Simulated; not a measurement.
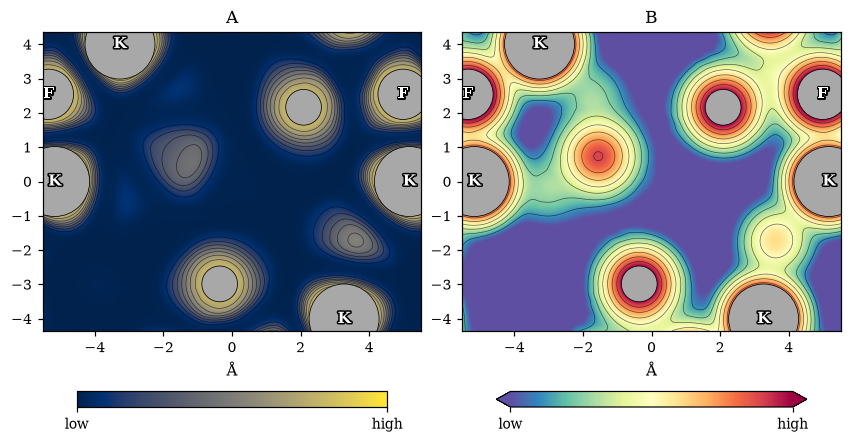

K2MgF4: 2 fields on the (111) plane of the conventional cell, with unlabelled colour scales. Grey discs cover the atomic cores.

Space group I-42m; a structure from a database of computed crystals, not necessarily the ambient phase; started from the Cu2HgI4-121 prototype, which need not be the ambient phase.

Theory: DFT, r2SCAN+rVV10, plane waves, PAW.

### Match the panels to the quantities (electron localisation function and valence pseudo-density).

Panel A: electron localisation function. Panel B: valence pseudo-density. From the grid: K–F (2.55 Å): ρ is about 0.15 e/Å³ halfway; the ELF is about 0 at the midpoint; a closed-shell, largely ionic contact.

The r2SCAN+rVV10 single point behind this (7 atoms in its input) took 13 s (wall time) on 4 threads of Arm Neoverse V2, with a peak memory of 0.96 GiB. The host was shared with other jobs. The program was a development build.
